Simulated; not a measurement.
System: Ta (space group Fd-3m).

Computed with an electronic-structure code: plane-wave DFT, scalar-relativistic PAW made under PBE with cores redone for the functional, no dispersion; the given relaxed cell is scaled uniformly, energy at zero smearing counts from the unscaled cell, pressure at the given Fermi-Dirac smearing is positive in compression. All runs: no spin polarisation.

```csv
setting,value
wave cutoff,420 eV
smearing width,0.1 eV
k mesh,10×10×10
```

V(given) differs: LDA 26.12 Å³/atom, BLYP 29.87 Å³/atom.

What does the calculation give for the energy change per atom against V/V(given), with one curve for each functional? The cases: LDA; BLYP.

The fitted equilibrium volumes, smallest first, are LDA 26.09, BLYP 29.82 Å³/atom. The fitted bulk moduli, smallest first, are BLYP 63.9, LDA 79.8 GPa.

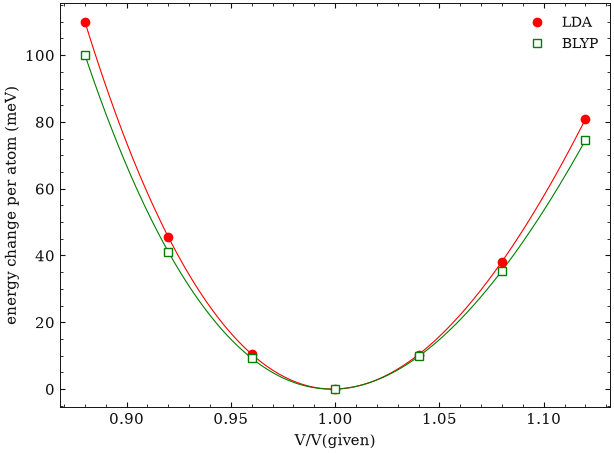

Time and hardware: 14 timed runs behind this (inputs of 2 atoms) took 0.85 to 1.6 s of wall time each (median 1.1 s), on 2 threads of Arm Neoverse V2 or Intel Xeon Platinum 8375C (Ice Lake). The hosts were shared, so the times are rough. The program was a development build.
